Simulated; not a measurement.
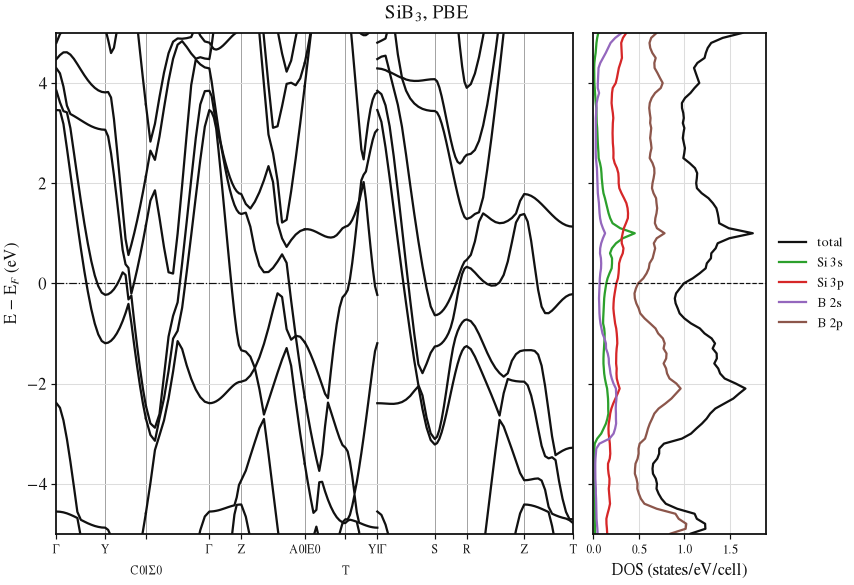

What does this figure show?

Band structure and density of states of SiB3, space group Cmmm (No. 65), 4 atoms in the cell. Computed with an electronic-structure code: DFT PBE, scalar-relativistic, plane waves, PAW, no spin polarisation, 18×18×10 k mesh, Gaussian smearing of 0.1 eV. Energies are counted from the Fermi level. The partial curves are projected on Löwdin-orthogonalised atomic shells.

A metal: 3 bands cross the Fermi level along this path. At R the nearest levels lie 0.72 eV below and 0.33 eV above the Fermi level. The density of states at the Fermi level is about 1 per eV and cell (mean within 0.25 eV), or 0.26 per atom. By projected weight, the states within 0.3 eV of the Fermi level are B 2p (50 %), Si 3p (25 %) and Si 3s (15 %).

The structure is an invented one, so it need not be a known or stable phase.

The PBE single point behind this (4 atoms in its input) took 87 s (wall time) on one thread of Arm Neoverse V2, with a peak memory of 0.67 GiB. The host was shared, so the time is rough. The program was a development build.
